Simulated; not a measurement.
Structure (in its standard cell), the input geometry of an electronic-structure calculation (not necessarily at equilibrium):

```xyz
4
Lattice="3.7167 0.0000 0.0000 -1.8584 3.2188 0.0000 0.0000 0.0000 12.1852" Properties=species:S:1:pos:R:3 pbc="T T T"
Pm    0.0000    0.0000    0.0000
Pm    0.0000    0.0000    6.0926
Pm    0.0000    2.1458    3.0463
Pm    1.8584    1.0729    9.1389
```

> What does the kinematic electron diffraction pattern along [210] look like at 200 kV (B = 1 Å²)?

The spots form a rectangular net whose two shortest vectors correspond to d = 3.05 Å and 1.86 Å, 90.0° apart. They are 0 0 4 and 1 -2 0. The pattern has symmetry 2mm. A glide plane extinguishes reflections such as 1 -2 -1, 1 -2 1, 1 -2 -3; a screw axis and a glide plane both extinguish reflections such as 0 0 1, 0 0 3, 0 0 5; reflections such as 0 0 2, 0 0 6, 1 -2 -2 are allowed by the space group alone, but for these atoms absent or too weak to see.

Strongest reflections with d > 0.80 Å, one of each family (|F|² from tabulated Gaussian fits of the electron scattering factors, times a small damping for the curvature of the Ewald sphere):

| hkl | d (Å) | I (strongest = 100) |
| --- | --- | --- |
| 0 0 4 | 3.046 | 100 |
| 1 -2 0 | 1.858 | 40 |
| 1 -2 4 | 1.586 | 28 |
| 0 0 8 | 1.523 | 26 |
| 1 -2 8 | 1.178 | 12 |
| 0 0 12 | 1.015 | 8 |

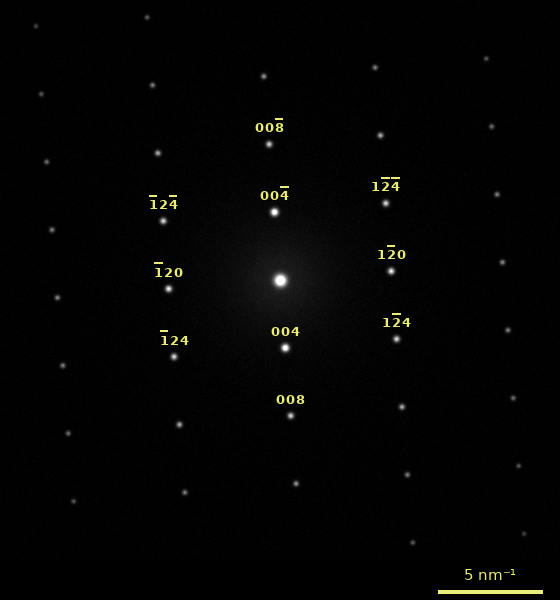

Calculated pattern, seen from the source side with [210] pointing towards the source.

Timing: a run of the calculation behind this (4 atoms in its input, 2 SCF iterations) took 4.1 min on 2 threads (processor not recorded). The program was a development build.
